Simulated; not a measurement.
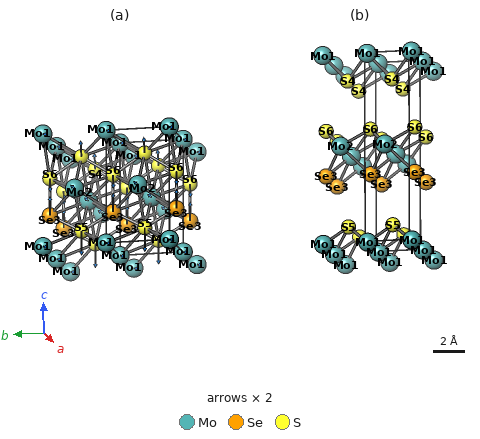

The structure of solid Mo2SeS3 (built on the Y2Cu3Si-25 type type) before (left) and after (right) a relaxation, at one scale. The blue arrows give the displacements (the part carried along by the change of the cell is left out), 2 times their true length.

The picture is a ball-and-stick view of the cell of the calculation, reduced to other axes, repeated 2 × 2 × 1 with one cell outlined, seen from a free direction. Lengths and directions refer to the drawn axes.

These are results of an electronic-structure code, DFT, PBEsol, plane waves, PAW, not measurements. (plane-wave cutoff 420 eV; k-point mesh 6 × 6 × 4; occupations fermi dirac; smearing width 0.03 eV; no spin polarisation; cell and atoms relaxed; force threshold 0.01 eV/Å; at most 120 steps)

Summarise the run.

Answer. S5 moves most relative to the cell: 0.82 Å along −c. Largest moves by element: S 0.82 Å, Se 0.65 Å, Mo 0.20 Å. Cell: a 3.707 → 2.969 Å (−19.9 %), b 4.223 → 2.958 Å (−30.0 %), c 7.495 → 12.574 Å (+67.8 %), α 89.9° → 89.4°. Volume −5.9 %. Near-neighbour distances that change, for instance: Mo2–S5 3.070 → 5.265 Å, Mo1–S6 3.152 → 4.935 Å, Mo2–S4 3.133 → 4.892 Å, Se3–S5 2.415 → 3.750 Å. Near contacts open, among them: Mo2–S5 (3.07 → 5.26 Å), S4–S6 (2.50 → 3.62 Å), S4–S6 (2.51 → 3.56 Å), Se3–S5 (2.42 → 3.73 Å). Bond angles that change, for instance: Mo2–Se3–Mo2 131.2° → 104.5°, Mo1–S4–Mo1 133.7° → 111.0°, Mo2–S6–Mo2 134.5° → 112.7°. The space group stays Pm (No. 6). After 33 accepted moves (42 points after the start) the energy has fallen by 11.814 eV per cell of the calculation. Largest force component: 0.67 eV/Å at the start, 0.0088 eV/Å at the end. The pressure goes from −14.22 to 0.00 GPa. The line search rejected the trial steps at points 13, 17, 26, 27, 29, 37 of the run, counted from 0. At 3 points the geometry stayed and the basis and grid were re-selected for the new cell (energy shift of 0.445 eV per cell of the calculation at most each time). Cost: 3.4 min on 2 threads of Intel(R) Xeon(R) 6975P-C (Granite Rapids), on a shared host, peak memory 0.56 GiB.
